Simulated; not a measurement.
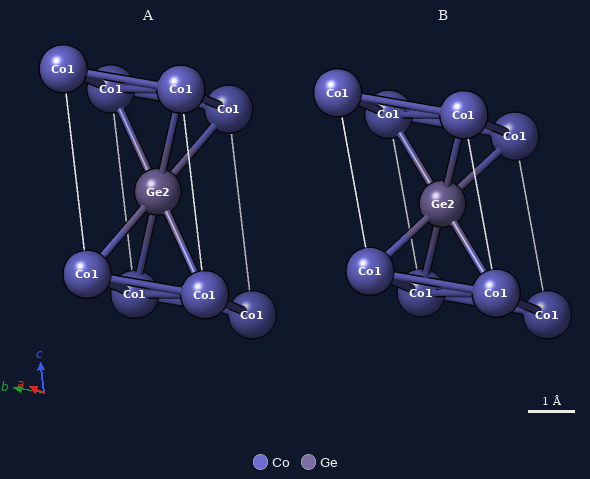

Two geometries of solid CoGe (built on the CuPt (L1_1) type), drawn at one scale. One is the start of a relaxation, the other its converged end. Style: ball-and-stick. Shown: the reduced cell, from a free direction. Lengths and directions refer to the drawn axes.

Theory: DFT PBE, scalar-relativistic, plane waves, PAW. (plane-wave cutoff 420 eV; k-point mesh 18 × 18 × 18; occupations gaussian; smearing width 0.1 eV; collinear spin; cell and atoms relaxed; force threshold 0.01 eV/Å; at most 80 steps)

> Which geometry has the lower energy?

Structure B is the relaxed one. After 7 accepted moves (9 points after the start) the energy has fallen by 0.503 eV per cell of the calculation. All forces vanish by symmetry, so only the cell relaxes. The pressure goes from 0.32 to 0.00 GPa. The SCF was repeated twice at an unchanged geometry on a basis and grid sized afresh for the cell, which shifted the energy by 3.7 meV per cell of the calculation at most. The atoms keep their places relative to the cell (all moves are under 0.005 Å). Cell: a = b 2.642 → 2.834 Å (+7.3 %), c 4.576 → 4.033 Å (−11.9 %), α 73.2° → 69.4°, β 73.2° → 69.4°. Volume −1.7 %. Some distances before and after: Co1–Co1 2.642 → 2.834 Å, Ge2–Ge2 2.642 → 2.834 Å, Co1–Ge2 2.642 → 2.465 Å. The space group stays R-3m (No. 166). The run took 8.7 min on 1 thread of Intel(R) Xeon(R) Processor @ 2.70GHz (shared host), peak memory 0.83 GiB.
